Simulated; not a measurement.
# Geometry relaxation of Ge

Ge (1 atom in the cell), computed with DFT, PBEsol, PAW with the program's default frozen-core files, scalar-relativistic, no spin polarisation.

The structure was built on a prototype by a generator; it need not be a known phase. It belongs to a series of runs on one base structure; here: bcc relaxed under pressure, PAW files. Figures and captions count atoms from 1; the log counts them from 0 in places.

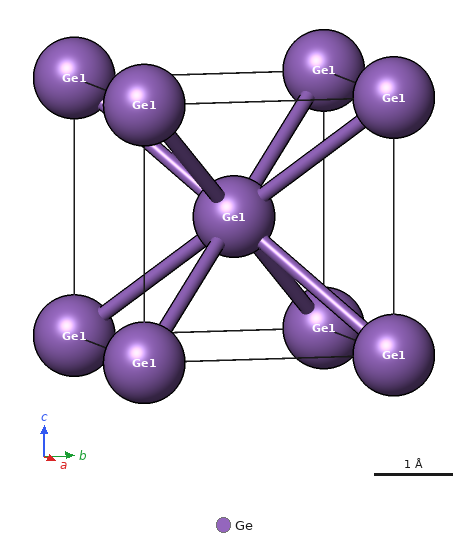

Figure 1. The input geometry (ball-and-stick view of the cell 2 times as large as that of the calculation, set on its symmetry axes, seen slightly off an axis; atoms are numbered from 1 in the order of the input). An atom can appear more than once, as a periodic image.

### Key numbers

| quantity | value |
| --- | --- |
| outcome | converged |
| space group (tolerance 0.01 Å) | Im-3m (229) |
| electrons treated | 14 |
| free energy | −4253.2208 eV |
| Fermi energy | 11.345 eV |
| pressure | −0.04 GPa |
| final volume | 18.35 Å³ |
| largest force (length of the vector) at the end | under 0.001 eV/Å |
| final cell | a = 2.878 Å, b = 2.878 Å, c = 2.878 Å, α = 109.47°, β = 109.47°, γ = 109.47° |
| hardware | 1 thread of Arm Neoverse V2, 112 GiB of memory available, shared host |
| wall time | 3.5 s |
| peak memory | 0.31 GiB |

### The input
```yaml
crystal:
  lattice:
    - [-1.6614497616, 1.6614497616, 1.6614497616]
    - [1.6614497616, -1.6614497616, 1.6614497616]
    - [1.6614497616, 1.6614497616, -1.6614497616]
  atoms:
    - { symbol: Ge, position: [0.0, 0.0, 0.0] }
kpoints:
  mp_grid: { grid: [16, 16, 16] }
scf:
  occupations: { method: fermi_dirac, width: 0.08 }
hamiltonian:
  xc: pbesol
  pseudopotentials: { kind: paw }
output:
  forces: true
  stress: true
  eigenvalues: true
  write_density: true
  write_potential: true
  elf: true
  volumetric_format: npy
relax:
  f_tol: 0.005
  max_steps: 40
  cell: { p_target: -0.044, stress_tol: 0.03 }
```

Command:
```bash
dft run input.yaml --threads 1 --pin off --max-ram 3584MiB --backend cpu --events-out ev --progress --plain --runs-dir out
```

### What the program printed
```
Engine: dft, aarch64-unknown-linux-gnu
Pseudopotentials: kind: paw
Pseudopotential: Ge, paw, valence charge 14, recommended cutoff 420 eV (normal), Ge.paw
Functional definition: PBEsol
  exchange = pbesol_x
  correlation = pbesol_c
Crystal: 1 atoms, lattice volume = 18.345 Å³
Basis set: ecut = 420 eV, 369 PW (Γ), exchange–correlation on 40×40×40 points (8 copies of the dense FFT grid, shifted against one another)
Bands: 11, of which v1, the nominal top of the filled ones, is band 7 counted from 1 (6 counted from 0)
Symmetry: 48 space group operations
Space group: Im-3m (ITA 229), of the structure as read, at distance tolerance 2.6e-5 Å
k-points: 145 of 4096
Non-local potential: Ge, projectors of the file, l = 0: 2, l = 1: 2, l = 2: 3, l = 3: 1
PAW form: soft (Blöchl's): semilocal exchange-correlation on the pseudo side does not see the compensation charge
PAW frozen core: Ge, regenerated for the run's functional, and the local potential with it (the file was generated under x = pbe(κ = 0.804, μ = 0.2195149727645171), c = pbe(β = 0.06672455060314922))
PAW one-centre angular grid: Ge, 590 points (default); XC on 64 Gauss nodes
Initial density: superposition of atomic densities (neutral atoms: chi_scale 0, normalization atom), corrected by the library's trained network
Initial wavefunctions: pseudopotential atomic-orbital guess
Functional: x = pbesol(κ = 0.804, μ = 0.12345679012345678), c = pbesol(β = 0.046)
SCF iter   1: F=—  HF=-4253.221117 eV  |F-HF|=—  |Δ(HF+E_count)|=         —  Δρ=1.52e-3  dr2=2.18e-4  ethr=1.77e-3  ⟨swp⟩=5.1  Hψ=8687  notcnv=0
preconditioner: auto → none  [metal: Δε(μ)=0.051 eV  Ē_g=27.183 eV  σ=0.080 eV  W_gap=0.16  n_scr=0 (ndim 8)  ℏωp=32.4 eV  f_vac=0.000  D(μ)=0.65/eV (n_scr^D=0)]
SCF iter   2: F=—  HF=-4253.220742 eV  |F-HF|=—  |Δ(HF+E_count)|=   3.75e-4  Δρ=3.93e-4  dr2=7.96e-6  ethr=1.56e-6  ⟨swp⟩=2.0  Hψ=3766  notcnv=0
SCF iter   3: F=—  HF=-4253.220759 eV  |F-HF|=—  |Δ(HF+E_count)|=   1.71e-5  Δρ=2.08e-4  dr2=2.27e-6  ethr=5.68e-8  ⟨swp⟩=2.0  Hψ=2597  notcnv=0
SCF iter   4: F=—  HF=-4253.220763 eV  |F-HF|=—  |Δ(HF+E_count)|=   3.58e-6  Δρ=8.63e-5  dr2=4.08e-7  ethr=1.62e-8  ⟨swp⟩=1.0  Hψ=1581  notcnv=0
iter 5 did not close the SCF: its close was put off for the readings that it lacked (scf_convergence_deferred on its scf_iter line)
SCF iter   5: F=-4253.220763 eV  HF=-4253.220763 eV  |F-HF|=3.19e-8  |Δ(HF+E_count)|=   6.91e-7  Δρ=1.82e-5  dr2=1.74e-8  ethr=2.91e-9  ⟨swp⟩=1.9  Hψ=1810  notcnv=0
SCF iter   6: F=-4253.220763 eV  HF=-4253.220763 eV  |F-HF|=3.70e-10  |Δ(HF+E_count)|=   3.27e-8  Δρ=1.98e-6  dr2=2.08e-10  ethr=1.24e-10  ⟨swp⟩=4.4  Hψ=7337  notcnv=0
SCF 1 converged in 6 iterations: F = -4253.220763 eV  dr2 = 2.08e-10
  greatest PAW one-centre occupation: 0.998 electrons in one spin orbital (limit 2), on the Ge atom at site 0 (counted from 0), in its partial waves of l = 2
relax step   1: F+E_penalty+E_count = -4253.22076339 eV  Δ(F+E_penalty+E_count) = +0.000e0 eV  max|allowed force component| = 0.000e0 eV/Å  Δτ_max = 0.0000 Å  P = -0.044 GPa  Ω = 18.345 Å³  (6 SCF iters, dr2 threshold 1.00e-7 eV, accepted)
Initial density: handed on by an earlier stage of this run
Initial wavefunctions: pseudopotential atomic-orbital guess (no wavefunctions were taken with the density)
iter 1 solved again at ethr=6.58e-9 eV; its pass at ethr=3.10e-3 eV (dr2=9.21e-7 eV) is discarded
SCF iter   1: F=—  HF=-4253.220758 eV  |F-HF|=—  |Δ(HF+E_count)|=         —  Δρ=1.98e-6  dr2=2.02e-10  ethr=6.58e-9  ⟨swp⟩=3.0  Hψ=12754  notcnv=0
preconditioner: auto → none  [metal: Δε(μ)=0.048 eV  Ē_g=27.230 eV  σ=0.080 eV  W_gap=0.15  n_scr=0 (ndim 8)  ℏωp=32.4 eV  f_vac=0.000  D(μ)=0.65/eV (n_scr^D=0)]
SCF iter   2: F=—  HF=-4253.220763 eV  |F-HF|=—  |Δ(HF+E_count)|=   5.29e-6  Δρ=1.01e-6  dr2=5.32e-11  ethr=1.44e-12  ⟨swp⟩=2.0  Hψ=2625  notcnv=0
SCF iter   3: F=—  HF=-4253.220763 eV  |F-HF|=—  |Δ(HF+E_count)|=  1.02e-10  Δρ=1.23e-7  dr2=8.29e-13  ethr=1.00e-12  ⟨swp⟩=3.0  Hψ=6124  notcnv=0
SCF iter   4: F=-4253.220763 eV  HF=-4253.220763 eV  |F-HF|=0.00e0  |Δ(HF+E_count)|=  1.82e-12  Δρ=4.29e-8  dr2=2.11e-13  ethr=1.00e-12  ⟨swp⟩=4.0  Hψ=5148  notcnv=0
SCF 2 converged in 4 iterations: F = -4253.220763 eV  dr2 = 2.11e-13
relax step   2: F+E_penalty+E_count = -4253.22076339 eV  Δ(F+E_penalty+E_count) = -1.455e-11 eV  max|allowed force component| = 0.000e0 eV/Å  Δτ_max = 0.0000 Å  P = -0.044 GPa  Ω = 18.345 Å³  stress off target by 1.48e-4 GPa  SCF on the basis re-selected at this cell (its energy is not comparable with the rows above)  (4 SCF iters)
```

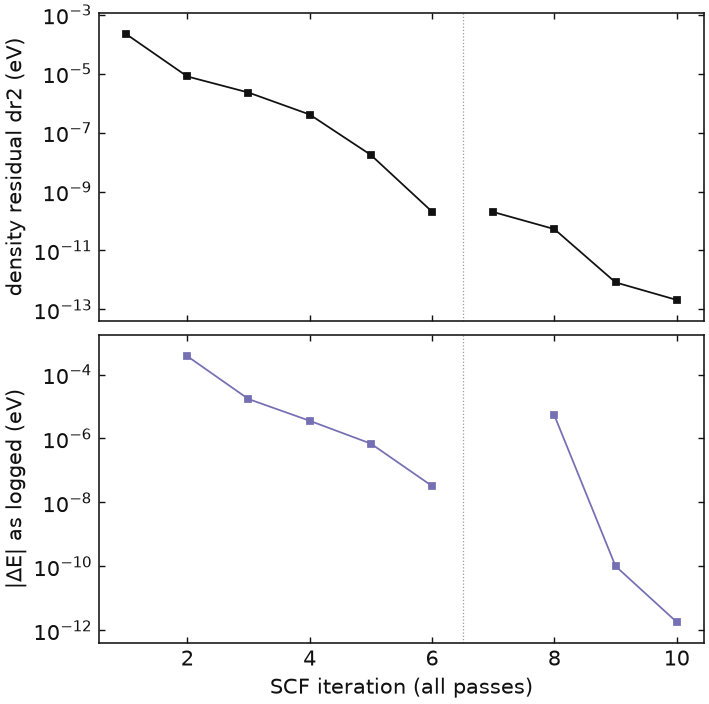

Figure 2. Convergence of the self-consistent field: density residual dr2 and size of the energy change against the SCF iteration. The dotted lines part the SCF passes of the relaxation: geometry steps, rejected trials and re-solves on a re-selected basis. The passes take 6 and 4 iterations.

```
basis re-selected at this cell: Δ(F+E_penalty+E_count) = -1.455e-11 eV, ΔP = -0.000 GPa vs the last step (what re-selecting the basis moved, of the pressure what is left beyond the Pulay correction that the steps carried, after the strain that the cell walked since its last selection, with what the two solves' SCF thresholds leave and, on support functions, any second-order correction that the steps lacked; it is no measure of the basis error at this ecutwfc). This SCF's stress stands 1.48e-4 GPa from its target on what of the cell is left free (relax.cell.stress_tol is 3.00e-2 GPa) and its largest allowed force component is 0.00e0 eV/Å (relax.f_tol is 5.00e-3 eV/Å): within both
SCF converged after 4 iterations
Free energy (F): -4253.220763 eV
Harris-Foulkes:  -4253.220763 eV  (|F-HF|=0.00e0)
Internal energy: -4253.207733 eV  (E = F + TS)
E sigma→0 (E₀):  -4253.214248 eV
Entropy (-TS):   -0.013030 eV (-13.030 meV/atom)
Fermi energy:    11.345186 eV
--- Per-component energies (eV) ---
  E_band       = -109.029715
  E_kinetic    = 110.712490
  E_local      = -2105.696554  (includes V_loc(G=0)·N_el)
  E_nonlocal   = 416.741555
  E_hartree    = 920.354578
  E_xc         = -75.285907
  E_vxc        = -65.008108  (∫ρ·V_xc dr)
  E_paw        = -1975.446478  (= ΣΔE_a)
  E_vpaw       = -306.488485  (= ΣTr[D̂ρ^β])
  E_aug_tail   = 0.000241  (compensation charges beyond the density's cutoff)
  E_ewald      = -1545.505595
  E_core_change = 0.917936  (= ΣΔE_core)
  E_smearing   = -0.013030  (= −TS)
  E_closure    = -0.000000  (closes the sum)
  Σ components = -4253.220763   (vs F -4253.220763, Δ=0.00e0)
--- Forces (eV/Å), atoms counted from 1 ---
  atom   1  Ge    -0.00000000     0.00000000     0.00000000
  max |Σ_I F_I| component: 5.34e-32 eV/Å
--- Stress (GPa, compression-positive) ---
       -0.044148       0.000000       0.000000
        0.000000      -0.044148       0.000000
       -0.000000       0.000000      -0.044148
  P = ⅓ Tr σ = -0.0441 GPa (-0.441 kbar)
--- Band table (eV; the first three rows and the last of 145) ---
  k-point 0: bands = ["-13.3410", "-13.3410", "-13.3410", "-13.2474", "-13.2474", "-2.0149", "20.8319", "20.8319", "20.8319", "26.4383", "26.4383"]
  k-point 1: bands = ["-13.3423", "-13.3393", "-13.3354", "-13.2487", "-13.2475", "-1.9093", "19.9757", "20.4148", "20.7207", "25.6771", "25.7689"]
  k-point 2: bands = ["-13.3459", "-13.3350", "-13.3193", "-13.2524", "-13.2478", "-1.5925", "17.9951", "19.5051", "20.4028", "24.4799", "24.5365"]
  k-point 144: bands = ["-13.3620", "-13.3620", "-13.2046", "-13.2046", "-13.2046", "8.9546", "10.8946", "10.8946", "10.8946", "15.7129", "15.7129"]
--- Relaxed structure (1 steps of the walk, 1 accepted, 1 SCFs on fresh bases) ---
  F+E_penalty+E_count = -4253.22076339 eV   max|allowed force component| = 0.000e0 eV/Å   (the final SCF, on the basis selected at the relaxed cell)
  cell:  # Å, volume = 18.3452 Å³
    - [-1.6614497616, 1.6614497616, 1.6614497616]
    - [1.6614497616, -1.6614497616, 1.6614497616]
    - [1.6614497616, 1.6614497616, -1.6614497616]
  atoms:
    - { symbol: Ge, position: [0.0, 0.0, 0.0] }
```

### File rho_z.tsv
```
# z_ang	rho[e/angstrom^3]
# format = dft-planar-average/11
# lattice	-1.661449762	1.661449762	1.661449762
# lattice	1.661449762	-1.661449762	1.661449762
# lattice	1.661449762	1.661449762	-1.661449762
# sites	1
# site	32	0.000000000	0.000000000	0.000000000
0.000000	2.410126e0
0.143886	2.120354e0
0.287772	1.485410e0
0.431657	9.069958e-1
0.575543	5.529891e-1
0.719429	3.732807e-1
0.863315	2.819852e-1
1.007200	2.303033e-1
1.151086	2.006880e-1
1.294972	1.847854e-1
1.438858	1.791686e-1
1.582743	1.847854e-1
1.726629	2.006880e-1
1.870515	2.303033e-1
2.014401	2.819852e-1
2.158287	3.732807e-1
2.302172	5.529891e-1
2.446058	9.069958e-1
2.589944	1.485410e0
2.733830	2.120354e0
```

### File v_z.tsv
```
# z_ang	v_es[eV]	v_tot[eV]
# format = dft-planar-average/11
# xc	pbesol
# density_cutoff_ev	1680
# datasets	Ge=:simpson_from_first_knot:soft:shift=-1170623
# lattice	-1.661449762	1.661449762	1.661449762
# lattice	1.661449762	-1.661449762	1.661449762
# lattice	1.661449762	1.661449762	-1.661449762
# sites	1
# site	32	0.000000000	0.000000000	0.000000000
0.000000	-5.229802e-1	-1.298767e1
0.143886	-2.340827e-1	-1.262245e1
0.287772	5.977778e-1	-1.155799e1
0.431657	1.877576e0	-9.894046e0
0.575543	3.483054e0	-7.786535e0
0.719429	5.318625e0	-5.410974e0
0.863315	7.282880e0	-2.965861e0
1.007200	9.143034e0	-7.181837e-1
1.151086	1.054230e1	9.800692e-1
1.294972	1.130141e1	1.924284e0
1.438858	1.152795e1	2.209428e0
1.582743	1.130141e1	1.924284e0
1.726629	1.054230e1	9.800692e-1
1.870515	9.143034e0	-7.181837e-1
2.014401	7.282880e0	-2.965861e0
2.158287	5.318625e0	-5.410974e0
2.302172	3.483054e0	-7.786535e0
2.446058	1.877576e0	-9.894046e0
2.589944	5.977778e-1	-1.155799e1
2.733830	-2.340827e-1	-1.262245e1
```

### Trajectory as extended XYZ (Å, eV, eV/Å), 2 frames, from step=1 to step=2
```
1
Lattice="-1.6615 1.6615 1.6615 1.6615 -1.6615 1.6615 1.6615 1.6615 -1.6615" Properties=species:S:1:pos:R:3:forces:R:3 step=1 energy=-4253.22076 pressure_GPa=-0.04
Ge    0.0000    0.0000    0.0000    0.0000   0.0000   0.0000
1
Lattice="-1.6615 1.6615 1.6615 1.6615 -1.6615 1.6615 1.6615 1.6615 -1.6615" Properties=species:S:1:pos:R:3:forces:R:3 step=2 energy=-4253.22076 pressure_GPa=-0.04
Ge    0.0000    0.0000    0.0000    0.0000   0.0000   0.0000
```

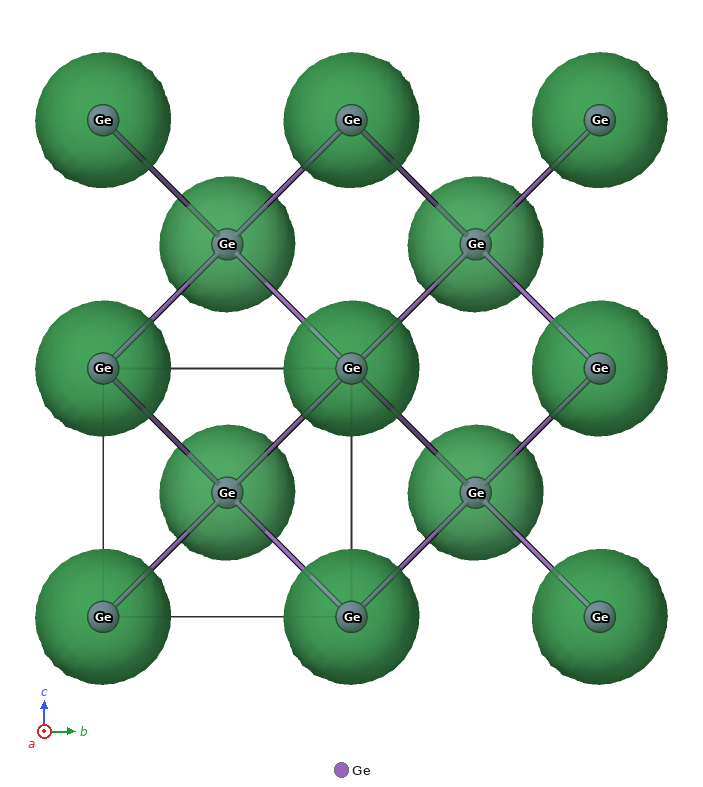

Figure 3. Isosurface of the valence pseudo-density at 0.5 e/Å³ (green), seen along the a axis. Sticks mark near contacts. The outline is the cell set on symmetry axes. At this value the density breaks into separate islands; it holds about 75 % of the electrons treated as valence (semicore included). It is pinched off along the Ge–Ge (2.88 Å) contacts. On the grid the lowest density along these lines, outside the cores, is 0.23 e/Å³ (Ge–Ge, 2.88 Å). The plotted fields are those of the smooth pseudo-waves, so they aren't physical inside the PAW spheres.

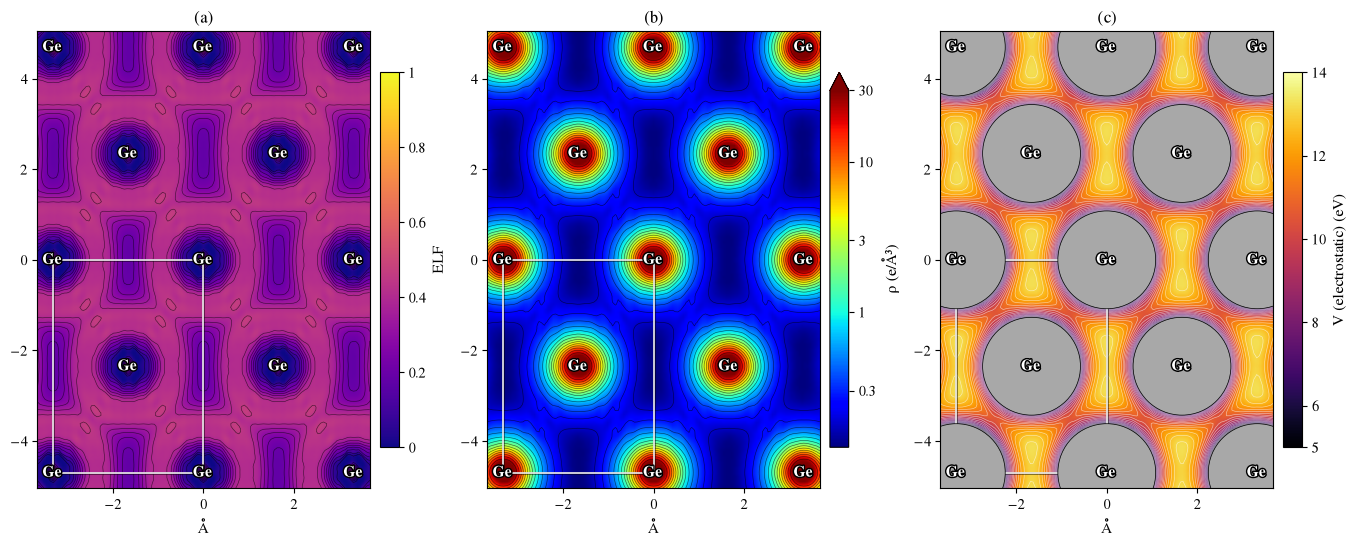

Figure 4. (a) electron localisation function; (b) valence charge density (pseudo); (c) electrostatic potential energy of an electron on the (110) plane of the conventional cell. Grey discs, where drawn, cover atomic cores. The section cuts through Ge sites. Ge–Ge (2.88 Å): ρ is about 0.23 e/Å³ halfway; the ELF is about 0.40 at the midpoint, which marks metallic bonding. Away from the nuclei the density in this plane falls to 0.13 e/Å³ at its lowest. Outside the cores the potential energy rises away from the atoms and is highest about 1.7 Å from the nearest atoms; outside the discs it spans about 7 eV, and its zero is arbitrary.
